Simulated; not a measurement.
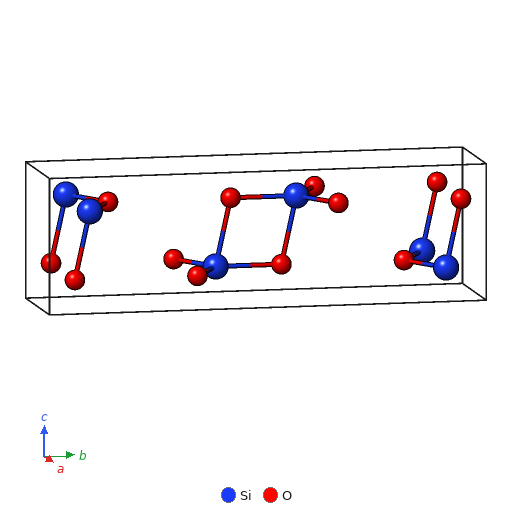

System: SiO₂, space group Cmcm (No. 63) (cell built by us, not taken from a database). The picture shows the conventional cell.

The given structure:
```xyz
6
Lattice="1.4420 -5.7696 0.0000 1.4420 5.7696 0.0000 0.0000 0.0000 3.5607" Properties=species:S:1:pos:R:3 pbc="T T T"
Si    1.4420   -4.7050    2.6705
Si    1.4420    4.7050    0.8902
O     1.4420   -5.0980    0.8902
O     1.4420    1.8610    2.6705
O     1.4420    5.0980    2.6705
O     1.4420   -1.8610    0.8902
```

How it was computed, with an electronic-structure code: infrared-active and silent optical phonons at the zone centre of an insulator with atoms at rest in the given cell, intensity summed over the level, zero macroscopic field, imaginary frequencies are negative; PAW. Level: PBE with D3(BJ), no spin polarisation.

wave cutoff 420 eV; k mesh 8×8×6; occupations fixed; pressure 0 GPa.

Predict the infrared spectrum of the zone-centre phonons.

The strongest infrared line is at 331.0 cm⁻¹, followed by 952.8 (87 % of it), 819.3 (50 % of it) and 559.8 (39 % of it).

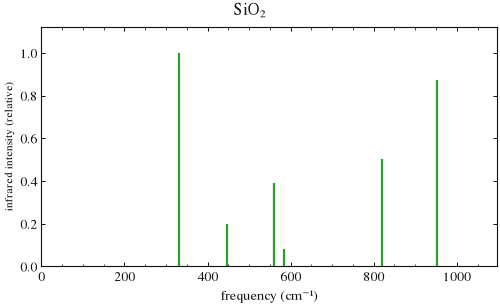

The spectrum is scaled to its strongest line. These are zero-field (TO) frequencies; inactive modes don't show.

Run time: the PBE+D3(BJ) phonon run behind this took 7.1 min of wall time on one thread of Intel Xeon Platinum 8259CL (Skylake/Cascade Lake), with a peak memory of 1.3 GiB. Launch command: `dft run input.yaml --threads 1 --pin off --max-ram 2560MiB --backend cpu --events-out ev --progress --plain --runs-dir out`. The host was shared with other jobs. The program was a development build.
